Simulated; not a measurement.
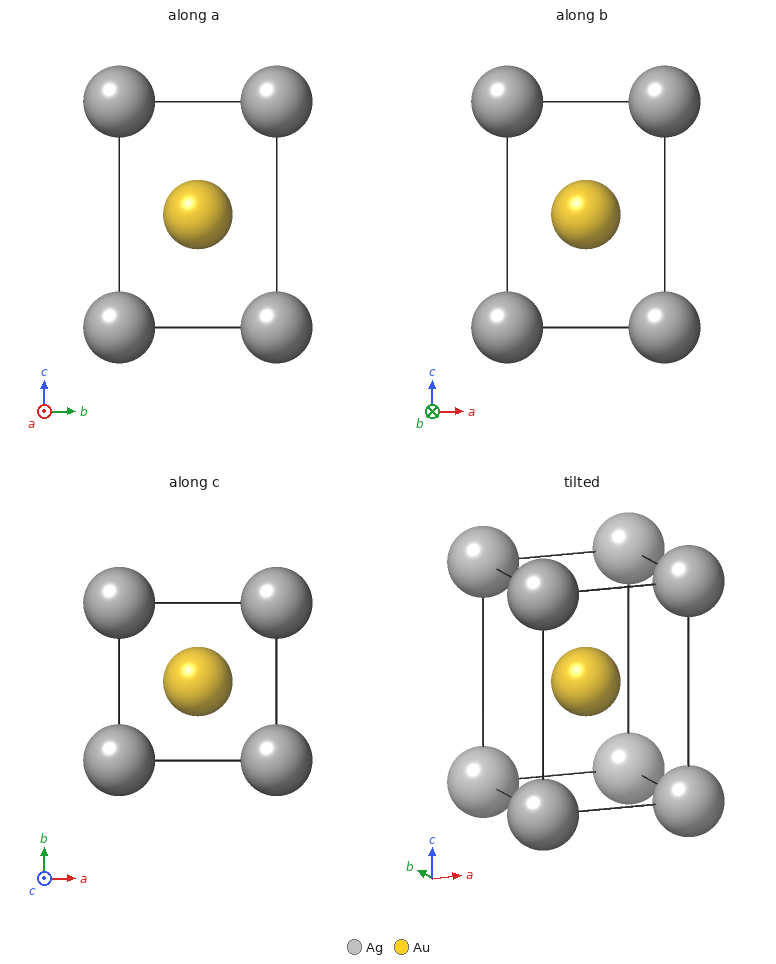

The structure above is drawn in spheres-only style and viewed along the a axis, along the b axis, along the c axis and slightly off an axis. One conventional unit cell is framed, with atoms on its boundary repeated.

Lattice parameters: a = 2.918 Å, b = 2.918 Å, c = 4.190 Å, α = 90.00°, β = 90.00°, γ = 90.00°.

Question: Turn the picture into a table of Wyckoff sites.

Answer: Space group P4/mmm (No. 123).
```tsv
atom	site	x	y	z
Ag	1a	0.0000	0.0000	0.0000
Au	1d	0.5000	0.5000	0.5000
```

The initial geometry was a structure type filled with these elements by a generator (whether the compound takes this form wasn't checked). The structure drawn was relaxed with DFT PBE, scalar-relativistic, plane waves, PAW.

The PBE cell relaxation behind this (2 atoms in its input) took 42 s of wall time on one thread of Intel Xeon 6975P-C (Granite Rapids), with a peak memory of 0.63 GiB. The host was shared, so the time is rough. The program was a development build.
